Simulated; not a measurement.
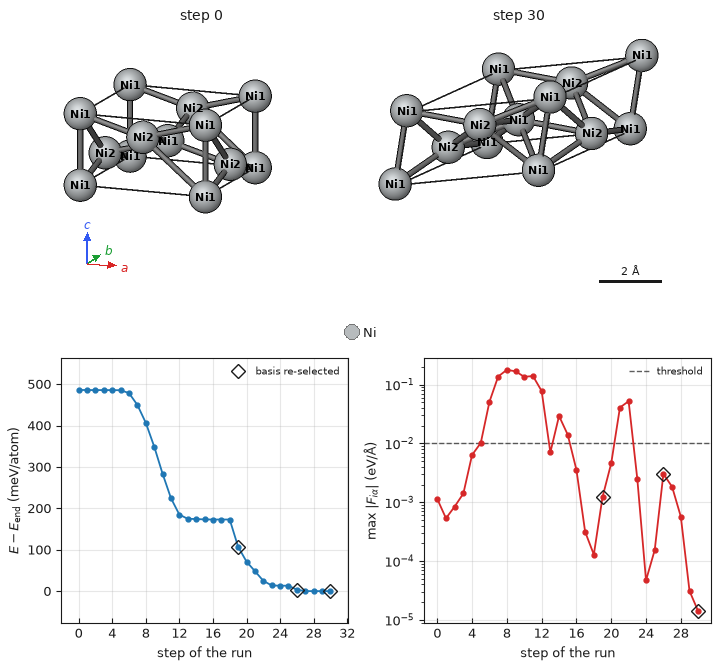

First and last geometry of a relaxation of a crystal of Ni (a generated structure, set up in I4_1/amd), with the history of the run. The picture is a ball-and-stick view of the conventional cell (2 times the calculation's cell), seen slightly off an axis. Lengths and directions refer to the drawn axes.

Phase: beta-Sn type.

Method: DFT, PBEsol, plane waves (420 eV) with PAW, scalar-relativistic. Settings: plane-wave cutoff 420 eV; k-point mesh 15 × 15 × 10; occupations fermi dirac; smearing width 0.05 eV; collinear spin; cell and atoms relaxed; force threshold 0.01 eV/Å; at most 60 steps.

Q: Did the run converge, and what did it change?

A: It converged. After 27 accepted moves (30 points after the start) the energy has fallen by 486 meV per atom. The largest force component goes from 0.0011 to under 0.0001 eV/Å. The pressure goes from −1.04 to 0.00 GPa. The SCF was repeated 3 times at an unchanged geometry on a basis and grid sized afresh for the cell, which shifted the energy by 65.7 meV per atom at most. The largest moves relative to the cell, 0.18 Å, are those of Ni1 and Ni2. Ni1 goes along [−1 1 0]. Cell: a = b 4.382 → 4.703 Å (+7.3 %), c 2.393 → 2.447 Å (+2.3 %), α 90.0° → 74.9°, β 90.0° → 74.9°, γ 90.0° → 53.6°. Volume −9.3 %. Some distances before and after: Ni1–Ni1 3.322 → 2.447 Å, Ni1–Ni2 2.832 → 2.456 Å, Ni1–Ni2 (another image) 2.271 → 2.455 Å, Ni1–Ni1 (another image) 2.393 → 2.447 Å. New near contacts form: Ni1–Ni1 (3.32 → 2.45 Å), Ni2–Ni2 (3.32 → 2.45 Å). The space group (tolerance 0.01 Å) goes from I4_1/amd (No. 141) to P6_3/mmc (No. 194). The program noted that a PAW file was made for another functional than the run's, and that the starting moments weren't kept. Cost: 22 min on 2 threads of Arm Neoverse V2, on a shared host, peak memory 0.89 GiB.

```csv
step,"E − E(0), meV/atom","largest force component, eV/Å","pressure, GPa","volume, Å³/atom",note
0,0.00,0.0011,-1.04,11.487,
1,-0.24,0.0005,-0.52,11.453,
2,-0.35,0.0008,0.02,11.418,
3,-0.35,0.0014,0.01,11.419,
4,-0.43,0.0064,0.07,11.415,
5,-0.68,0.0102,0.06,11.415,
6,-7.57,0.0513,0.22,11.388,
7,-36.31,0.1375,0.44,11.297,
8,-79.32,0.1788,0.42,11.152,
9,-136.64,0.1686,-0.02,10.928,
10,-202.30,0.1360,-0.72,10.681,
11,-261.42,0.1402,-0.89,10.400,
12,-301.14,0.0780,2.75,10.067,
13,-311.19,0.0070,-2.49,10.241,
14,-311.68,0.0293,1.50,10.108,
15,-312.73,0.0141,0.34,10.218,
16,-312.93,0.0036,-0.06,10.214,
17,-312.94,0.0003,-0.02,10.215,
18,-312.94,0.0001,0.00,10.214,
19,-378.64,0.0012,8.43,10.214,"same geometry, new basis"
21,-437.51,0.0408,0.92,10.448,
22,-460.90,0.0523,-0.04,10.421,
23,-472.14,0.0025,-0.29,10.342,
24,-472.75,0.0000,0.00,10.344,
25,-472.76,0.0002,-0.02,10.345,
26,-482.44,0.0030,1.72,10.345,"same geometry, new basis"
27,-485.73,0.0018,-0.19,10.426,
28,-485.85,0.0006,0.04,10.415,
29,-485.85,0.0000,0.00,10.417,
30,-485.88,0.0000,0.00,10.417,"same geometry, new basis"
```
